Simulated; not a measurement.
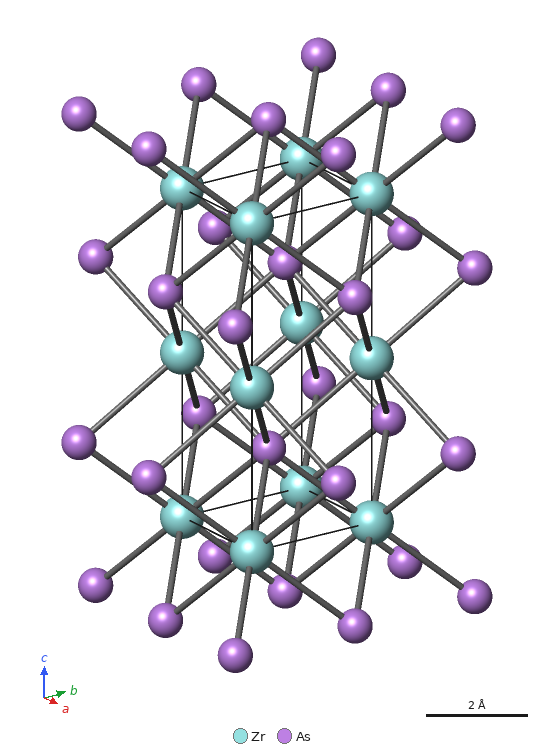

An orthographic ball-and-stick view of the structure, slightly off an axis. The wireframe shows the conventional unit cell. Some atoms of the next cells are drawn as well. Cell: a = 3.81 Å, b = 3.81 Å, c = 6.66 Å, α = 90.00°, β = 90.00°, γ = 120.00°.

Its origin is a structure type filled with these elements by a generator (whether the compound takes this form wasn't checked). Earlier steps of the study may have refined or changed the cell and positions. An electronic-structure calculation with the program was run on it.

Give a description of the structure.

Answer. The stoichiometry is ZrAs. It belongs to space group P6_3/mmc (No. 194) and has a primitive hexagonal lattice. The structure is of the kind named nickel arsenide (NiAs) type. The cell has 4 atoms, namely 2 Zr, 2 As. The neighbours of Zr are six As in an octahedral arrangement at about 2.8 Å. Each As atom has six Zr in a distorted trigonal prismatic arrangement at about 2.8 Å around it. Some metal-metal contacts may not be counted. The bonds build a three-dimensional framework.

The numbers come from DFT LDA, scalar-relativistic, plane waves, PAW, using plane waves up to 420 eV, a 12×12×8 k-point grid, Gaussian smearing of 0.1 eV, no spin polarisation.

Is the electronic structure metallic or gapped?

Answer. No gap: in this calculation bands cross the Fermi level.

How are the electrons shared out in a Bader analysis?

Answer. Zr +1.43 e; As -1.43 e.

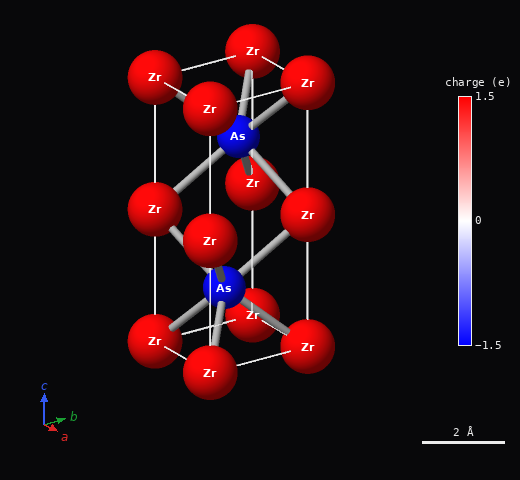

The atoms coloured by those charges. The run's cell of 4 atoms is drawn.

Is this an equilibrium geometry for the method given?

Answer. No. All forces vanish to within 0.01 eV/Å. The pressure is -6.6 GPa, so the cell would contract.

Run time: the LDA single point behind this (4 atoms in its input) needed 78 s of wall time on one thread of Arm Neoverse V1, with a peak memory of 0.56 GiB. Launch command: `dft run input.yaml --threads 1 --pin off --max-ram 2048MiB --backend cpu --events-out ev --progress --plain --runs-dir out`. The host was shared, and the program was a development build.
